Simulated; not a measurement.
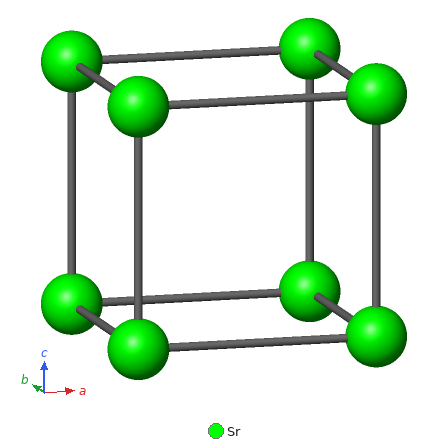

System: Sr, space group Pm-3m (No. 221). The picture shows the conventional cell.

Starting cell:
```
Sr
1.0
     3.77546    0.00000    0.00000
     0.00000    3.77546    0.00000
     0.00000    0.00000    3.77546
Sr
1
Direct
  0.00000 0.00000 0.00000
```

Input of one of the runs behind the figure:
```
crystal:
  lattice:
    - [3.7244381153, 0.0, 0.0]
    - [0.0, 3.7244381153, 0.0]
    - [0.0, 0.0, 3.7244381153]
  atoms:
    - { symbol: Sr, position: [0.0, 0.0, 0.0] }
hamiltonian:
  xc: pbesol
  pseudopotentials:
    kind: paw
    paw:
      Sr: "pseudopotentials/Sr.paw"
basis:
  ecutwfc: 420
  fft_grid_basis: typed
kpoints:
  mp_grid: { grid: [10, 10, 10], shift: [0, 0, 0] }
magnetization:
  spin_polarized: false
scf:
  occupations: { method: fermi_dirac, width: 0.1 }
  lower_state_search: "off"
output:
  stress: true
  write_density: true
  write_potential: true
  elf: true
  volumetric_format: npy
```

Method: plane-wave DFT, scalar-relativistic PAW made under PBE with cores redone for the functional, no dispersion; the given relaxed cell is scaled uniformly, energy at zero smearing counts from the unscaled cell, pressure at the given Fermi-Dirac smearing is positive in compression. Level: PBEsol, no spin polarisation.

| setting | value |
| --- | --- |
| wave cutoff | 420 eV |
| smearing width | 0.1 eV |
| k mesh | 10×10×10 |

V(given) is 53.82 Å³/atom; the printed pressures vanish at a volume slightly off the minimum of the energy fit, as a finite basis (Pulay stress) and smearing make them.

Describe the result: the energy change per atom and pressure against V/V(given). The V/V(given) takes the values 0.88, 0.92, 0.96, 1.00, 1.04, 1.08, 1.12.

A third-order Birch–Murnaghan fit gives V0 = 52.85 Å³/atom, B0 = 7.69 GPa and B′ = 3.5. The energy change per atom is 15.70 meV at V/V(given) 0.88 and 20.08 meV at 1.12; the lowest computed point is at V/V(given) 1.00 (0.00 meV). The pressure falls from 1.13 GPa at V/V(given) 0.88 to −0.74 GPa at 1.12, and changes sign near 0.99.

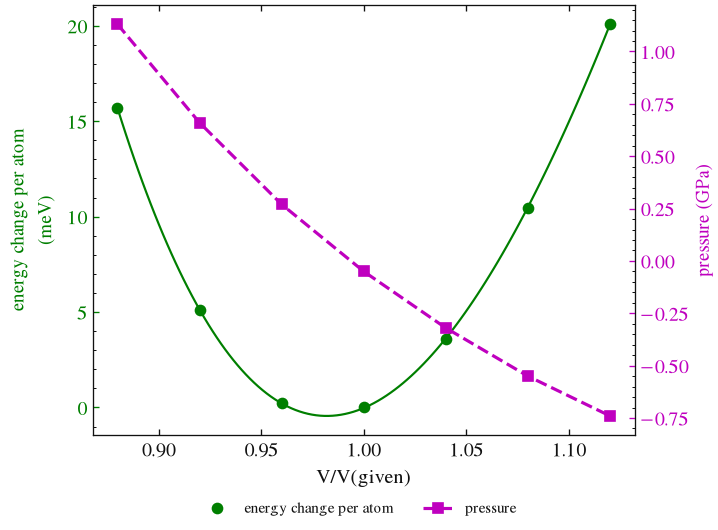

Timing: 7 timed runs behind this (PBEsol equation of state) took 1.1 to 1.7 s of wall time each (median 1.2 s), on 2 threads of Arm Neoverse V1. The hosts were shared with other jobs. The program was a development build.
